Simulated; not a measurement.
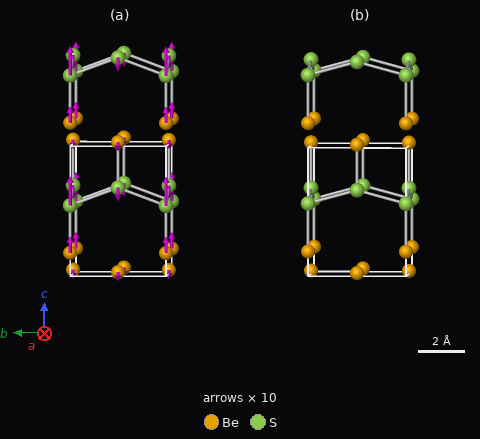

The structure of solid BeS (a generated structure, set up in P4mm) before (left) and after (right) a relaxation, at one scale. The purple arrows give the displacements (the part carried along by the change of the cell is left out), magnified 10 times.

The picture is a ball-and-stick view of the cell of the calculation, repeated 1 × 1 × 2 with one cell outlined, seen from a free direction.

The calculation used DFT PBE, scalar-relativistic, plane waves, PAW. (plane-wave cutoff 420 eV; k-point mesh 10 × 10 × 8; occupations gaussian; smearing width 0.1 eV; no spin polarisation; cell and atoms relaxed; force threshold 0.01 eV/Å; at most 80 steps)

Q: Describe what moved and what it gained.

A: Over 7 accepted moves (11 points after the start) the energy falls by 0.108 eV per cell of the calculation. The largest force component goes from 0.73 to 0.0019 eV/Å. Pressure: 0.41 GPa at the start and 0.00 GPa at the end. The line search rejected the trial steps at points 5, 7, 9 of the run, counted from 0. The SCF was repeated once at an unchanged geometry on a basis and grid sized afresh for the cell, which shifted the energy by 0.4 meV per cell of the calculation at most. The atom that moves furthest relative to the cell is an S atom (0.13 Å along +c). Largest moves by element: S 0.13 Å, Be 0.07 Å. The drawn cell changes as follows: a = b 4.264 → 4.358 Å (+2.2 %), c 5.783 → 5.708 Å (−1.3 %); the volume changes by +3.1 %. Among the contacts that change: Be–S 2.107 → 2.136 Å, S–S 2.275 → 2.258 Å, Be–S 2.031 → 2.025 Å. Among the angles between lasting bonds that change: S–S–S 139.2° → 149.6°, Be–S–S 110.4° → 105.2°, S–S–S 83.0° → 86.1°. The space group stays P4mm (No. 99). Cost: 2.9 min on 1 thread of Intel(R) Xeon(R) Platinum 8488C (Sapphire Rapids) (shared host), peak memory 0.52 GiB.
